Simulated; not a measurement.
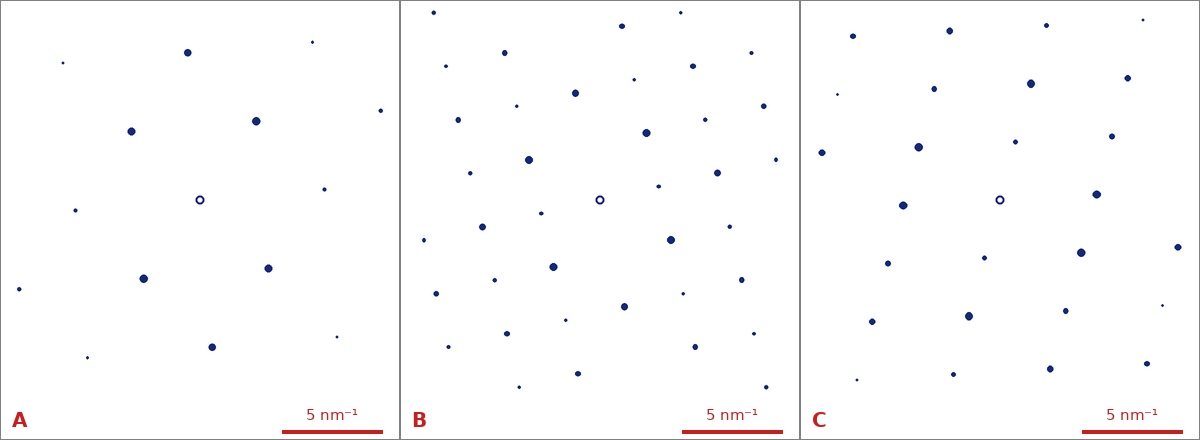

The patterns are kinematic simulations for 200 kV electrons (no multiple scattering; isotropic B = 0.5 Å²).

All three come from Pt, space group Cmcm (No. 63), a = 2.70 Å, b = 6.65 Å, c = 3.65 Å. Structure: the input geometry of an electronic-structure calculation (not necessarily at equilibrium); the starting structure was generated, so it need not be a known form of this composition.

**Assign the zone axes [011], [100], [101] to A, B and C.**

A is [011]: centred rectangular net of 1 -1 1 at d = 2.06 Å and 1 1 -1 at d = 2.06 Å, at 80.5°. B is [100]: rectangular net of 0 0 1 (itself extinct) at d = 3.65 Å and 0 2 0 at d = 3.32 Å, at 90.0°. C is [101]: centred rectangular net of 0 2 0 at d = 3.32 Å and 1 1 -1 at d = 2.06 Å, at 71.9°.

Run time: the run behind this (2 atoms in its input) took 1.9 min (wall time) on one thread of Intel Xeon Platinum 8259CL (Skylake/Cascade Lake). The host was shared, so the time is rough. The program was a development build.
